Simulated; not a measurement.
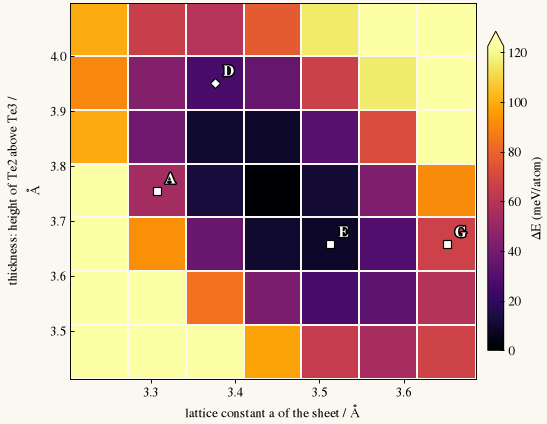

A two-dimensional sheet of Te₂Mo of the 1T type (3 atoms in the cell). The lattice constant and the thickness of a sheet are varied, nothing relaxed. The first coordinate is: lattice constant a of the sheet (both vectors scaled alike); the second: thickness: height of Te2 above Te3, all heights scaled alike. Grid: 7 × 7 points. Points are written as (first, second). Energies: meV/atom, counted from the lowest grid point. Level of theory: DFT PBE+D3(BJ), scalar-relativistic, plane waves, PAW. Settings: cutoff 420 eV, k-mesh 15×15×1, gaussian smearing 0.1 eV, no spin polarisation.

The picture shows one coloured cell a grid point, one colour for all values above the top of the scale, lettered points.

Question: Is D the lowest point of the computed grid?

Answer: No. D lies 27 meV/atom above the lowest grid point, which is at (3.444 Å, 3.755 Å).

Question: Rank the lettered points by energy, lowest first.

Answer: E (9 meV/atom), D (27 meV/atom), A (54 meV/atom), G (67 meV/atom).

PAW datasets: the set soft_1.

The run behind this (3 atoms in its input) took 27 min of wall time on one thread of Arm Neoverse N1. Launch command: `dft run input.yaml --threads 1 --pin off --max-ram 3072MiB --backend cpu --events-out ev --progress --plain --runs-dir out`. The host was shared, and the program was a development build.
